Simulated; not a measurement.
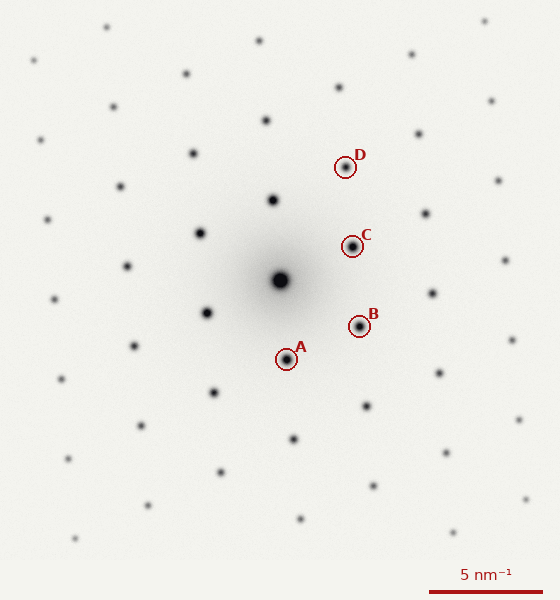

Simulated selected-area electron diffraction pattern (80 kV, kinematic approximation, thin crystal, B = 0.5 Å² for all atoms). The zone axis points towards the electron source and the pattern is seen from the source side.

The sample is Te, space group Fm-3m (No. 225), a = 4.881 Å. Structure: coordinates from a relaxation with DFT, RPBE, plane waves (420 eV) with PAW, scalar-relativistic; the starting structure was generated, so it need not be a known form of this composition.

```cif
data_structure
_symmetry_space_group_name_H-M 'Fm-3m'
_symmetry_Int_Tables_number 225
_cell_length_a 4.8806
_cell_length_b 4.8806
_cell_length_c 4.8806
_cell_angle_alpha 90.000
_cell_angle_beta 90.000
_cell_angle_gamma 90.000
_cell_volume 116.26
loop_
_atom_site_label
_atom_site_type_symbol
_atom_site_symmetry_multiplicity
_atom_site_Wyckoff_symbol
_atom_site_fract_x
_atom_site_fract_y
_atom_site_fract_z
_atom_site_occupancy
Te1 Te 4 a 0.00000 0.00000 0.00000 1
```

Spot A is indexed -1 1 1 and spot B 0 0 2.

What are the indices of the remaining marked spots?

Answer. C = −A + B = 1 -1 1 (d = 2.818 Å). D = −2A + B = 2 -2 0 (d = 1.726 Å).

Find the zone axis.

Answer. The cross product of A and B is parallel to [110]; every spot obeys hu + kv + lw = 0.

What are the spacings of A and B and the angle between them?

Answer. d(A) = 2.818 Å, d(B) = 2.440 Å, and the angle is 54.7°.

The RPBE relaxation behind this needed 1.4 s of wall time on 2 threads of Intel Xeon Platinum 8375C (Ice Lake). The host was shared, so the time is rough. The program was a development build.
